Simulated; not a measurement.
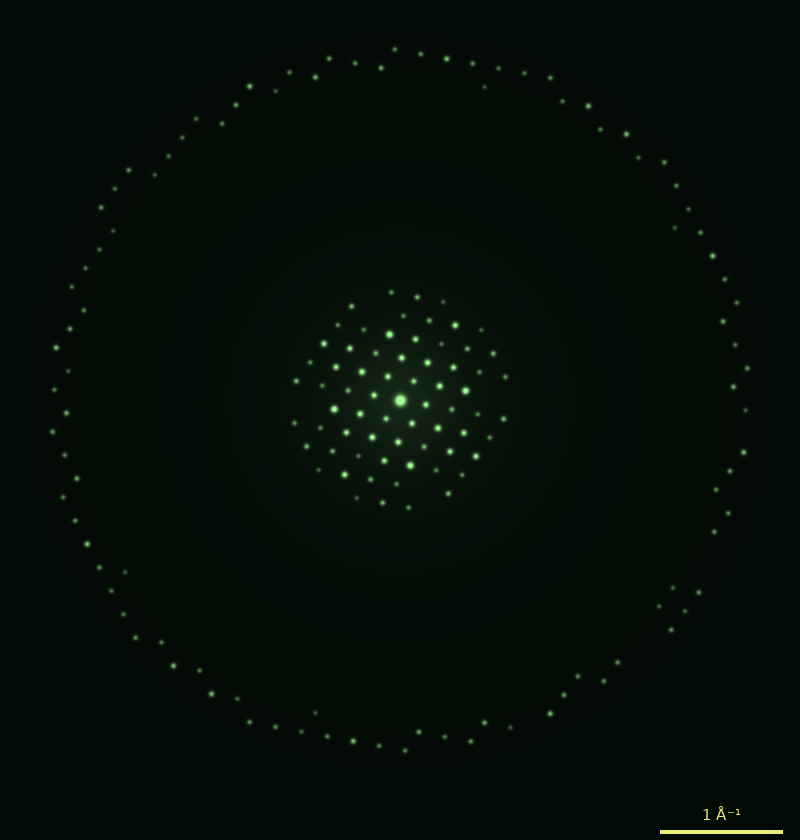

Wide-angle electron diffraction pattern, simulated kinematically at 60 kV (λ = 0.0487 Å, B = 0.2 Å², logarithmic intensity scale). The centre holds the zero-order Laue zone; the ring outside it is the first higher-order Laue zone that is excited.

Crystal: CdCu2SnS4, space group I-4 (No. 82), a = 5.15 Å, c = 10.48 Å, zone axis [100]. Structure: the geometry relaxed (final pressure about 20 GPa) with DFT, PAW plane waves, pbesol; the starting structure was generated, so it need not be a known form of this composition.

What radius does the first ring have, and which layer is it?

The repeat along [100] is 5.147 Å. The first occupied layer is hu + kv + lw = 1, H = 1/5.147 = 0.1943 Å⁻¹ above the zero layer, and the ring has radius G ≈ (2H/λ)^½ = 2.82 Å⁻¹.

What symmetry do the zero layer and the whole pattern have?

Zero layer: 2mm. With the outer ring, and with Friedel's law holding in this kinematic picture: m.

The run behind this (8 atoms in its input) took 65 s of wall time on 2 threads of Intel Xeon Platinum 8488C (Sapphire Rapids). The host was shared with other jobs. The program was a development build.
